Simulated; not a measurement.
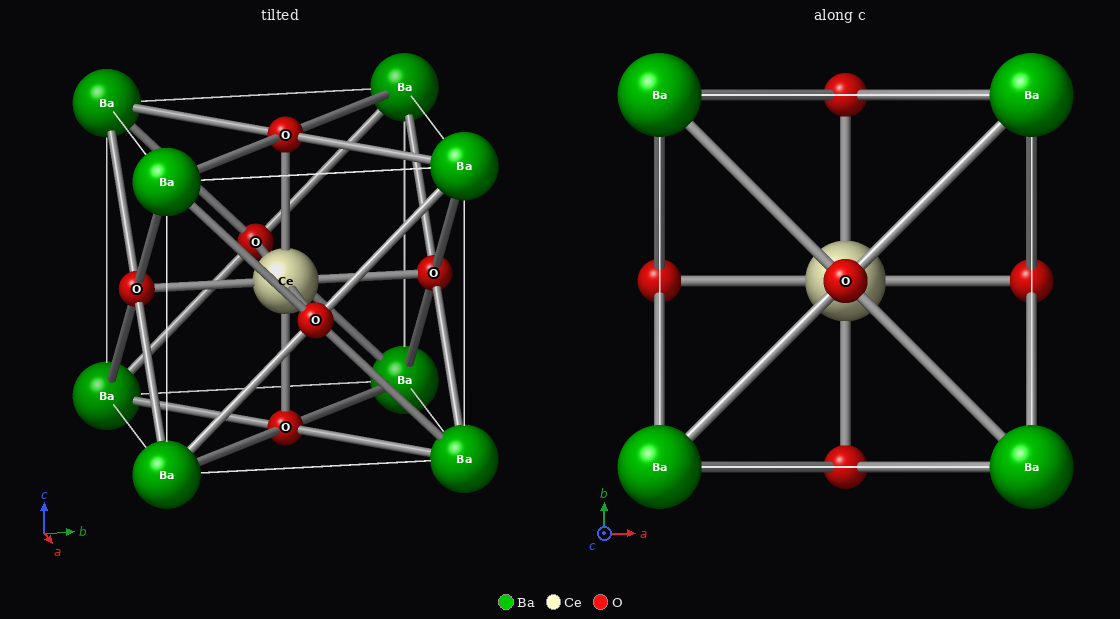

Ball-and-stick representation of a periodic structure, projected slightly off an axis and along the c axis. The conventional unit cell is drawn as a box.

BaCeO3, cubic perovskite, space group Pm-3m (No. 221), a = 4.469 Å, b = 4.469 Å, c = 4.469 Å, α = 90.00°, β = 90.00°, γ = 90.00°. Starting structure: a structure type known for this compound. Earlier steps of the study may have refined or changed the cell and positions. The program was used for an electronic-structure calculation on it.

This one geometry was computed with an electronic-structure code (DFT, plane waves, PAW) at five levels of theory: LDA, r2SCAN, PBE, HSE06 and PBEsol.

> Which level gives the highest pressure at this volume, and what does that say about its equilibrium volume?

Highest: PBE (0.0 GPa), which points to the largest equilibrium volume. Lowest, with the smallest volume: LDA (-7.0 GPa). Levels within 0.5 GPa of each other can't be told apart.

> How does the band gap change with the level of theory?

LDA: a gap of 2.26 eV on the k-mesh; PBEsol: a gap of 2.29 eV on the k-mesh; PBE: a gap of 2.30 eV, indirect; r2SCAN: a gap of 2.59 eV on the k-mesh; HSE06: a gap of 4.23 eV on the k-mesh.

> Collect the results in a table.

| level | cutoff (eV) | k-mesh of the run's cell | gap (eV) | pressure (GPa) |
| --- | --- | --- | --- | --- |
| LDA | 420 | 6×6×6 | 2.26 | -7.0 |
| r2SCAN | 500 | 6×6×6 | 2.59 | -2.0 |
| PBE | 420 | 6×6×6 | 2.30 | 0.0 |
| HSE06 | 420 | 4×4×4 | 4.23 | -3.6 |
| PBEsol | 420 | 6×6×6 | 2.29 | -4.1 |

Gaps are taken on the k-mesh, the band path or extra points of each run.

Wall times with 5 atoms in the input: LDA single point, 2.5 s; PBEsol single point, 2.7 s; r2SCAN single point, 12 s; PBE single point, 25 s; HSE06 single point, 46 s. They ran on 4 threads of AMD EPYC (Zen 3). Launch command: `dft run input.yaml --threads 4 --pin off --max-ram 8192MiB --backend cpu --events-out ev --progress --plain --runs-dir out`. Each time covers all that its run computed. The hosts were shared, so the times are rough. The program was a development build.
